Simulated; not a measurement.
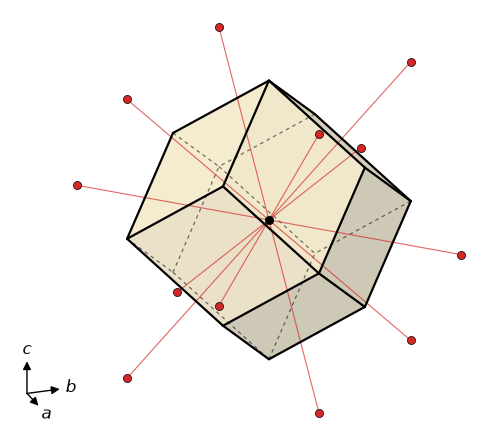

For BaS, the input geometry of an electronic-structure calculation (not necessarily at equilibrium); the starting structure was generated, so it need not be a known form of this composition: the Wigner–Seitz cell of the crystal's lattice, with lines to the lattice points that define its faces. All values are computed from the atomic coordinates in the standard setting (tolerance 0.002 Å).

a = 6.424 Å, b = 6.424 Å, c = 6.424 Å, α = 90.00°, β = 90.00°, γ = 90.00°; lattice centring F.

**Describe the polyhedron.**

A rhombic dodecahedron: 12 faces (12 with 4 edges), 24 edges, 14 vertices. Its volume is that of the primitive cell, 66.3 Å³.

**Which lattice vectors do the faces bisect?**

| example | length (Å) | faces | edges of each | area (Å²) |
| --- | --- | --- | --- | --- |
| 1/2 a + 1/2 b | 4.54 | 12 | 4 | 7.3 |

Timing: the HSE06 single point behind this (2 atoms in its input) took 49 s (wall time) on 4 threads (processor not recorded). The program was a development build.
